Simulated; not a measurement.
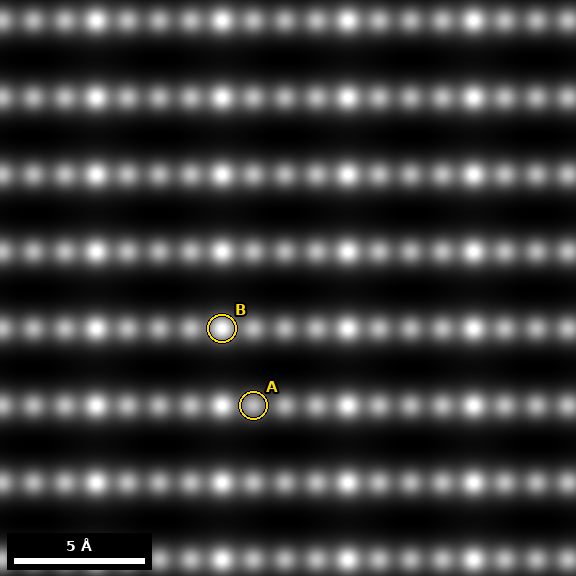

iDPC-like image of AcI3 (Fm-3m, No. 225) along [211]. Simulated as the projected potential of neutral atoms (B = 0.3 Å²) blurred by a 0.60 Å probe, the thin-sample limit of integrated differential phase contrast. Structure used: a calculation's starting geometry; the starting structure was generated, so it need not be a known form of this composition.

```yaml
crystal:
  lattice:
    - [8.35694, 0.00000, 0.00000]
    - [0.00000, 8.35694, 0.00000]
    - [0.00000, 0.00000, 8.35694]
  atoms:
    - { symbol: Ac, position: [0.00000, 0.00000, 0.00000] }
    - { symbol: I, position: [0.50000, 0.00000, 0.00000] }
    - { symbol: I, position: [0.25000, 0.75000, 0.75000] }
    - { symbol: I, position: [0.25000, 0.25000, 0.75000] }
    - { symbol: Ac, position: [0.00000, 0.50000, 0.50000] }
    - { symbol: I, position: [0.50000, 0.50000, 0.50000] }
    - { symbol: I, position: [0.25000, 0.25000, 0.25000] }
    - { symbol: I, position: [0.25000, 0.75000, 0.25000] }
    - { symbol: Ac, position: [0.50000, 0.00000, 0.50000] }
    - { symbol: I, position: [0.00000, 0.00000, 0.50000] }
    - { symbol: I, position: [0.75000, 0.75000, 0.25000] }
    - { symbol: I, position: [0.75000, 0.25000, 0.25000] }
    - { symbol: Ac, position: [0.50000, 0.50000, 0.00000] }
    - { symbol: I, position: [0.00000, 0.50000, 0.00000] }
    - { symbol: I, position: [0.75000, 0.25000, 0.75000] }
    - { symbol: I, position: [0.75000, 0.75000, 0.75000] }
```

**Which atoms make up the marked columns?**

A: I (1 I per 10.24 Å along the beam; about 70 % of the brightest peak). B: Ac (1 Ac per 10.24 Å along the beam; the brightest kind). Brightness is counted from the darkest point of the image.

Timing: the PBE single point behind this (4 atoms in its input) took 56 s of wall time on 2 threads (processor not recorded). The program was a development build.
